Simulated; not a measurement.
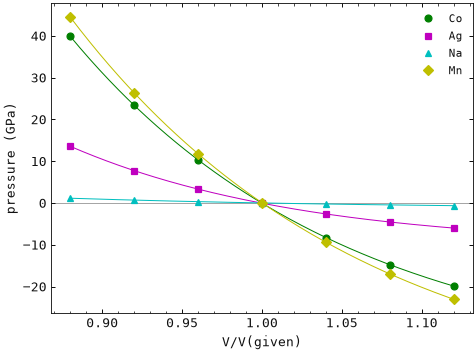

Computed with an electronic-structure code: plane-wave DFT, scalar-relativistic PAW made under PBE with cores redone for the functional, no dispersion; the given relaxed cell is scaled uniformly, energy at zero smearing counts from the unscaled cell, pressure at the given Fermi-Dirac smearing is positive in compression. Level: RPBE, no spin polarisation.

- wave cutoff: 420 eV
- smearing width: 0.1 eV

Figure. Pressure against V/V(given), with one curve for each element, for Ag, Co, Mn and Na (all in space group P6_3/mmc (No. 194)).

Settings that differ: Co: k mesh 24×24×13; Ag: k mesh 14×14×8; Na: k mesh 11×11×6; Mn: k mesh 24×24×13; V(given) differs: Co 10.62 Å³/atom, Ag 18.75 Å³/atom, Na 39.55 Å³/atom, Mn 10.94 Å³/atom.

The fitted equilibrium volumes, smallest first, are Co 10.58, Mn 10.92, Ag 18.74, Na 39.57 Å³/atom. The fitted bulk moduli, smallest first, are Na 7, Ag 74, Co 234, Mn 264 GPa. For Co, the pressure falls from 39.88 GPa at V/V(given) 0.88 to −19.87 GPa at 1.12, and changes sign near 1.00. For Ag, the pressure falls from 13.57 GPa at V/V(given) 0.88 to −5.99 GPa at 1.12, and changes sign near 1.00. For Na, the pressure falls from 1.15 GPa at V/V(given) 0.88 to −0.63 GPa at 1.12, and changes sign near 1.00.

Limits of the calculation: held non-magnetic: a magnetic state may lie lower (Co, Mn).

Time and hardware: 28 timed runs behind this (RPBE equation of state; inputs of 2 atoms) needed 1.2 to 7.5 s of wall time each (median 3.2 s), on 2 to 4 threads of Arm Neoverse V2 (where recorded). Some hosts were shared with other jobs. The program was a development build.
